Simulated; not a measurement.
Single-point calculation of SrIr$_{2}$

- system: SrIr$_{2}$ (6 atoms in the cell)
- method: DFT r2SCAN, scalar-relativistic, plane waves, PAW, no spin polarisation

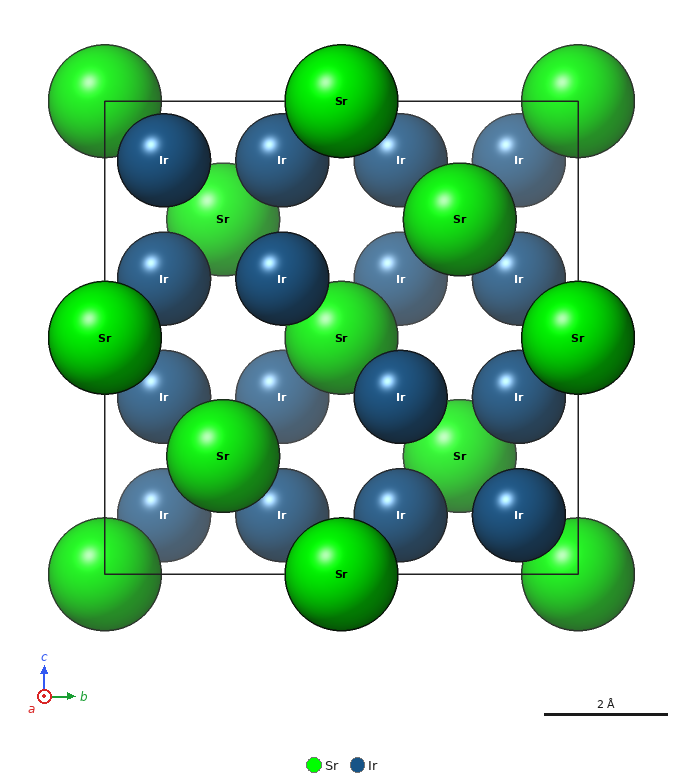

Fig. 1: The structure as given in the input (spheres-only view of the cell 4 times as large as that of the calculation, set on its symmetry axes, along the a axis). An atom can appear more than once, as a periodic image.

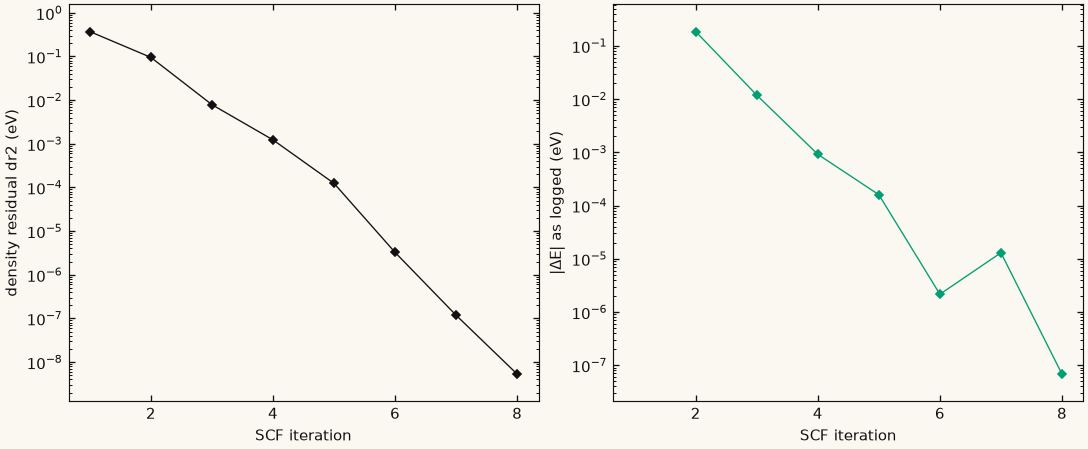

Fig. 2: Convergence of the self-consistent field: density residual dr2 and size of the energy change against the SCF iteration. The residual falls at every step.

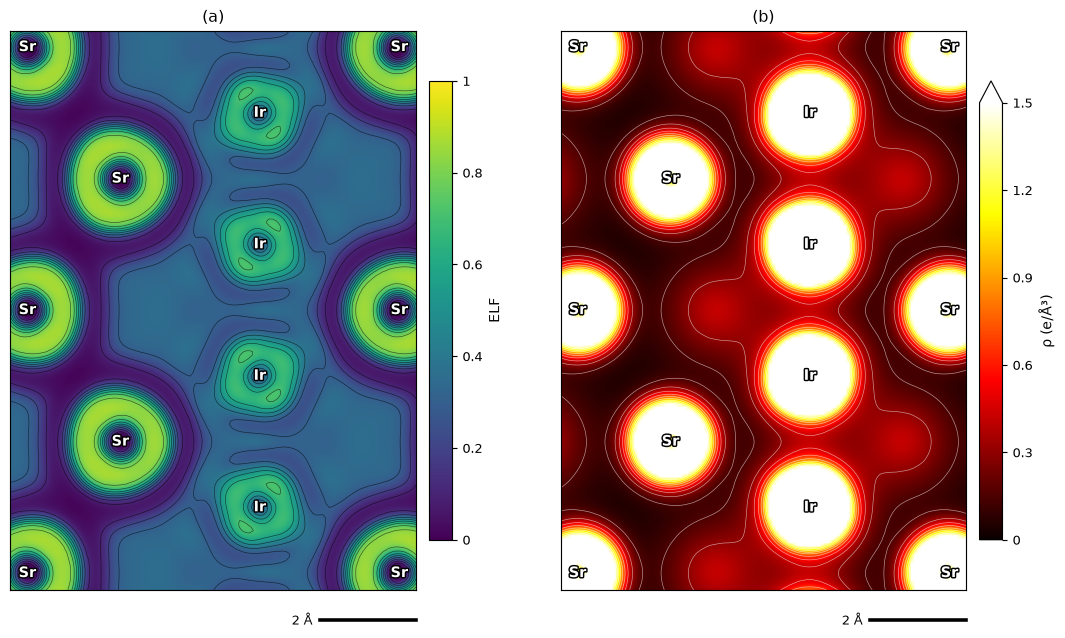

Fig. 3: (a) ELF; (b) valence charge density (pseudo) on the (110) plane of the conventional cell. The section cuts through Sr and Ir sites. Ir–Ir (2.74 Å): ρ is about 0.42 e/Å³ halfway; the ELF is about 0.35 at the midpoint (no localised pair between them). Sr–Ir (3.21 Å): the density is about 0.16 e/Å³ at the midpoint; the ELF is about 0.15 at the midpoint; no shared electron pair. Sr–Sr (3.35 Å): ρ is about 0.06 e/Å³ halfway; the ELF is about 0 at the midpoint (no localised pair between them). Away from the nuclei the density in this plane falls to 0.06 e/Å³ at its lowest. The strong features right at Sr and Ir lie inside the PAW spheres (semicore, d or f shells) and say nothing about bonding. In a PAW calculation such maps are meaningful between the atoms, not at the nuclei.

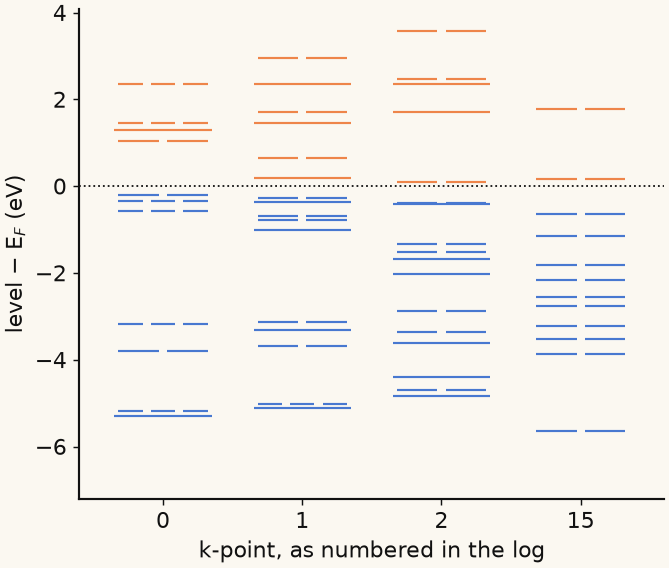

Fig. 4: Kohn–Sham levels near the Fermi level (dotted) at the few k-points that the log prints; levels within 0.02 eV of each other stand side by side. The system is metallic on the full mesh.

The input that produced these results follows, with the program's output.

## The input
```yaml
crystal:
  lattice:
    - [0.0, 3.8721392032, 3.8721392032]
    - [3.8721392032, 0.0, 3.8721392032]
    - [3.8721392032, 3.8721392032, 0.0]
  atoms:
    - { symbol: Sr, position: [0.75, 0.75, 0.75] }
    - { symbol: Sr, position: [0.5, 0.5, 0.5] }
    - { symbol: Ir, position: [0.125, 0.125, 0.125] }
    - { symbol: Ir, position: [0.625, 0.125, 0.125] }
    - { symbol: Ir, position: [0.125, 0.625, 0.125] }
    - { symbol: Ir, position: [0.125, 0.125, 0.625] }
basis:
  ecutwfc: 500
  ecutrho_ratio: 4
kpoints:
  mp_grid: { grid: [6, 6, 6] }
hamiltonian:
  xc: r2scan
scf:
  occupations: { method: gaussian, width: 0.05 }
output:
  forces: true
  stress: true
  eigenvalues: true
  populations: true
  write_density: true
  write_potential: true
  elf: true
  volumetric_format: npy
```

Run as:
```bash
dft run input.yaml --threads 4 --pin off --max-ram 7168MiB --backend cpu --events-out ev --progress --plain --runs-dir out
```

## Log
```
Engine: dft, x86_64-unknown-linux-gnu
Pseudopotentials: kind: paw
Pseudopotential: Sr, paw, valence charge 10, recommended cutoff 500 eV (meta_gga), Sr.paw
Pseudopotential: Ir, paw, valence charge 17, recommended cutoff 500 eV (meta_gga), Ir.paw
Functional definition: r2SCAN
  parameter k0 = 0.174
  parameter k1 = 0.065
  parameter a1 = 4.9479
  exchange = r2scan_x(k0 = k0, k1 = k1, a1 = a1)
  correlation = r2scan_c
Crystal: 6 atoms, lattice volume = 116.114 Å³
Basis set: ecut = 500 eV, 2891 PW (Γ), exchange–correlation on 160×160×160 points (64 copies of the dense FFT grid, shifted against one another)
Bands: 53, of which v1, the nominal top of the filled ones, is band 44 counted from 1 (43 counted from 0)
Symmetry: 48 space group operations
Space group: Fd-3m (ITA 227), of the structure as read, at distance tolerance 4.9e-5 Å
k-points: 16 of 216
Non-local potential: Sr, projectors of the file, l = 0: 3, l = 1: 2, l = 2: 2
Non-local potential: Ir, projectors of the file, l = 0: 3, l = 1: 2, l = 2: 2, l = 3: 1
PAW form: soft (Blöchl's): semilocal exchange-correlation on the pseudo side does not see the compensation charge
PAW frozen core: Sr, regenerated for the run's functional (the file was generated under x = pbe(κ = 0.804, μ = 0.2195149727645171), c = pbe(β = 0.06672455060314922))
PAW frozen core: Ir, regenerated for the run's functional (the file was generated under x = pbe(κ = 0.804, μ = 0.2195149727645171), c = pbe(β = 0.06672455060314922))
PAW one-centre angular grid: Sr, 302 points (default); XC on 160 Gauss nodes
PAW one-centre angular grid: Ir, 590 points (default); XC on 160 Gauss nodes
Initial density: superposition of atomic densities (neutral atoms: chi_scale 0, normalization atom), corrected by the library's trained network
Initial wavefunctions: pseudopotential atomic-orbital guess
Functional: x = r2scan, c = r2scan; τ floored in thin density (d = 2e-4 eV/Å³)
SCF iter   1: F=—  HF=-54906.897202 eV  |F-HF|=—  |Δ(HF+E_count)|=         —  Δρ=1.55e-2  dr2=3.72e-1  dr2_τ=1.84e-1  ethr=1.77e-3  ⟨swp⟩=8.4  Hψ=3721  notcnv=0  defer=16
preconditioner: auto → Kerker (q_TF=auto, 2.605 Å⁻¹)  [metal: Δε(μ)=0.059 eV  Ē_g=8.853 eV  σ=0.050 eV  W_gap=0.46  n_scr=26 (ndim 8)  ℏωp=24.8 eV  f_vac=0.000  D(μ)=6.29/eV (n_scr^D=58)]
SCF iter   2: F=—  HF=-54907.083690 eV  |F-HF|=—  |Δ(HF+E_count)|=   1.86e-1  Δρ=7.41e-3  dr2=9.53e-2  dr2_τ=6.83e-3  ethr=4.23e-4  ⟨swp⟩=3.8  Hψ=1494  notcnv=0  defer=47
SCF iter   3: F=—  HF=-54907.071797 eV  |F-HF|=—  |Δ(HF+E_count)|=   1.19e-2  Δρ=1.95e-3  dr2=7.88e-3  dr2_τ=4.86e-4  ethr=1.08e-4  ⟨swp⟩=2.9  Hψ=1218  notcnv=0  defer=47
SCF iter   4: F=—  HF=-54907.070878 eV  |F-HF|=—  |Δ(HF+E_count)|=   9.19e-4  Δρ=5.94e-4  dr2=1.23e-3  dr2_τ=2.68e-5  ethr=8.95e-6  ⟨swp⟩=2.8  Hψ=1505  notcnv=0  defer=47
SCF iter   5: F=—  HF=-54907.070718 eV  |F-HF|=—  |Δ(HF+E_count)|=   1.60e-4  Δρ=3.07e-4  dr2=1.24e-4  dr2_τ=9.91e-6  ethr=1.40e-6  ⟨swp⟩=2.0  Hψ=1205  notcnv=0  defer=47
SCF iter   6: F=—  HF=-54907.070716 eV  |F-HF|=—  |Δ(HF+E_count)|=   2.16e-6  Δρ=5.12e-5  dr2=3.25e-6  dr2_τ=1.22e-7  ethr=1.41e-7  ⟨swp⟩=2.0  Hψ=1086  notcnv=0  defer=47
SCF iter   7: F=—  HF=-54907.070729 eV  |F-HF|=—  |Δ(HF+E_count)|=   1.30e-5  Δρ=9.20e-6  dr2=1.18e-7  dr2_τ=3.57e-9  ethr=3.70e-9  ⟨swp⟩=2.0  Hψ=1208  notcnv=0  defer=47
SCF iter   8: F=-54907.070729 eV  HF=-54907.070729 eV  |F-HF|=8.59e-10  |Δ(HF+E_count)|=   6.82e-8  Δρ=2.26e-6  dr2=5.30e-9  dr2_τ=4.60e-10  ethr=1.14e-10  ⟨swp⟩=16.2  Hψ=6460  notcnv=0
SCF 1 converged in 8 iterations: F = -54907.070729 eV  dr2 = 5.30e-9
  greatest PAW one-centre occupation: 1.000 electrons in one spin orbital (limit 2), on the Ir atom at site 5 (counted from 0), in its partial waves of l = 1
SCF converged after 8 iterations
Free energy (F): -54907.070729 eV
Harris-Foulkes:  -54907.070729 eV  (|F-HF|=8.59e-10)
Internal energy: -54907.063076 eV  (E = F + TS)
E sigma→0 (E₀):  -54907.066902 eV
Entropy (-TS):   -0.007653 eV (-1.276 meV/atom)
Fermi energy:    16.598986 eV
--- Per-component energies (eV) ---
  E_band       = -932.488669
  E_kinetic    = 2987.135991
  E_local      = -7810.645826  (includes V_loc(G=0)·N_el)
  E_nonlocal   = 705.158561
  E_hartree    = 2908.545486
  E_xc         = -1348.454044
  E_vxc        = -1689.486359  (∫ρ·V_xc dr)
  E_paw        = -42431.312882  (= ΣΔE_a)
  E_vpaw       = -1044.159757  (= ΣTr[D̂ρ^β])
  E_aug_tail   = -0.000044  (compensation charges beyond the density's cutoff)
  E_vtau       = 102.422551  (kinetic-family band-sum trace: ∫τ·v_τ [+ j·A + Jᵃ·Aᵃ] dr)
  E_ewald      = -9915.930670
  E_core_change = -1.559647  (= ΣΔE_core)
  E_smearing   = -0.007653  (= −TS)
  E_closure    = 0.000000  (closes the sum)
  Σ components = -54907.070729   (vs F -54907.070729, Δ=0.00e0)
--- Forces (eV/Å), atoms counted from 1 ---
  atom   1  Sr     0.00000000    -0.00000000     0.00000000
  atom   2  Sr     0.00000000     0.00000000     0.00000000
  atom   3  Ir     0.00000000    -0.00000000    -0.00000000
  atom   4  Ir     0.00000000    -0.00000000     0.00000000
  atom   5  Ir     0.00000000    -0.00000000     0.00000000
  atom   6  Ir     0.00000000    -0.00000000     0.00000000
  max |Σ_I F_I| component: 1.16e-17 eV/Å
--- Stress (GPa, compression-positive) ---
       -2.927110       0.000000       0.000000
        0.000000      -2.927110       0.000000
        0.000000      -0.000000      -2.927110
  P = ⅓ Tr σ = -2.9271 GPa (-29.271 kbar)
--- Band table (eV; the first three rows and the last of 16) ---
  k-point 0: bands = ["-76.8951", "-76.8499", "-76.8499", "-76.8499", "-33.8078", "-33.3476", "-33.3476", "-33.3476", "-33.0962", "-33.0962", "-32.9632", "-32.9632", "-32.9632", "-32.8690", "-32.8690", "-32.8690", "-18.8914", "-18.6950", "-0.6329", "-0.6329", "-0.6329", "-0.1306", "-0.1306", "-0.1306", "8.3226", "11.3076", "11.4244", "11.4244", "11.4244", "12.8075", "12.8075", "13.4251", "13.4251", "13.4251", "16.0396", "16.0396", "16.0396", "16.2657", "16.2657", "16.2657", "16.3947", "16.3947", "17.6437", "17.6437", "17.8971", "18.0515", "18.0515", "18.0515", "18.9530", "18.9530", "18.9530", "21.5297", "21.5297"]
  k-point 1: bands = ["-76.8929", "-76.8521", "-76.8499", "-76.8499", "-33.7808", "-33.3530", "-33.3383", "-33.3383", "-33.0898", "-33.0898", "-32.9873", "-32.9666", "-32.9666", "-32.8820", "-32.8820", "-32.8690", "-18.8810", "-18.7049", "-0.6429", "-0.6429", "-0.6283", "-0.1516", "-0.1171", "-0.1171", "8.6067", "11.4838", "11.5812", "11.5812", "11.5862", "12.9077", "12.9077", "13.2864", "13.4812", "13.4812", "15.5831", "15.8104", "15.8104", "15.9219", "15.9219", "16.2388", "16.3250", "16.3250", "16.7942", "17.2533", "17.2533", "18.0501", "18.3073", "18.3073", "18.9528", "19.5440", "19.5440", "21.3184", "21.3184"]
  k-point 2: bands = ["-76.8875", "-76.8576", "-76.8499", "-76.8499", "-33.7181", "-33.3696", "-33.3191", "-33.3191", "-33.0692", "-33.0692", "-33.0382", "-32.9822", "-32.9822", "-32.9075", "-32.9075", "-32.8690", "-18.8560", "-18.7288", "-0.6610", "-0.6610", "-0.6608", "-0.1444", "-0.0922", "-0.0922", "9.2788", "11.7730", "11.9133", "11.9133", "12.2100", "12.9956", "13.2362", "13.2362", "13.7178", "13.7178", "14.5711", "14.9158", "15.0921", "15.0921", "15.2676", "15.2676", "16.1860", "16.2222", "16.2222", "16.6873", "16.6873", "18.3213", "18.9525", "19.0761", "19.0761", "20.1687", "20.1687", "20.9548", "20.9548"]
  k-point 15: bands = ["-76.8725", "-76.8725", "-76.8499", "-76.8499", "-33.5409", "-33.5409", "-33.2658", "-33.2658", "-33.0740", "-33.0740", "-33.0231", "-33.0231", "-32.9641", "-32.9641", "-32.9120", "-32.9120", "-18.7918", "-18.7918", "-0.7594", "-0.7594", "-0.3895", "-0.3895", "-0.0086", "-0.0086", "10.9645", "10.9645", "12.7391", "12.7391", "13.0871", "13.0871", "13.3703", "13.3703", "13.8433", "13.8433", "14.0422", "14.0422", "14.4399", "14.4399", "14.7748", "14.7748", "15.4472", "15.4472", "15.9579", "15.9579", "16.7728", "16.7728", "18.3847", "18.3847", "20.8169", "20.8169", "21.2513", "21.2513", "22.3351"]
--- Löwdin populations: 6 sites ---
  site symbol       q [e]
     0     Sr      8.5619
     1     Sr      8.5619
     2     Ir     17.3774
     3     Ir     17.3774
     4     Ir     17.3774
     5     Ir     17.3774
  spilling = 0.015529 (of n_electrons = 88.000000)
```

## File populations.tsv
```
# site	symbol	l	j	q
# orbitals = lowdin
# n_electrons = 88.000000
# spilling = 0.015529
0	Sr	0_4S	-	1.961575
0	Sr	0_5S	-	0.616621
0	Sr	1_4P	-	5.983715
1	Sr	0_4S	-	1.961575
1	Sr	0_5S	-	0.616621
1	Sr	1_4P	-	5.983715
2	Ir	0_5S	-	1.989816
2	Ir	0_6S	-	1.191844
2	Ir	1_5P	-	5.994650
2	Ir	2_5D	-	8.201105
3	Ir	0_5S	-	1.989816
3	Ir	0_6S	-	1.191844
3	Ir	1_5P	-	5.994650
3	Ir	2_5D	-	8.201105
4	Ir	0_5S	-	1.989816
4	Ir	0_6S	-	1.191844
4	Ir	1_5P	-	5.994650
4	Ir	2_5D	-	8.201105
5	Ir	0_5S	-	1.989816
5	Ir	0_6S	-	1.191844
5	Ir	1_5P	-	5.994650
5	Ir	2_5D	-	8.201105
```

## Results in brief

```csv
quantity,value
outcome,converged
space group (tolerance 0.01 Å),Fd-3m (227)
electrons treated,88
free energy,−54907.0707 eV
Fermi energy,16.599 eV
gap on the k-point mesh,none (metallic)
pressure,−2.93 GPa
largest force (length of the vector),under 0.001 eV/Å
hardware,"4 threads of Intel Xeon (Granite Rapids), 32 GiB of memory available, shared host"
wall time,2.6 s (CPU time 8.7 s)
peak memory,0.77 GiB
```

## Remarks

Spin–orbit coupling is left out, which matters for Ir.
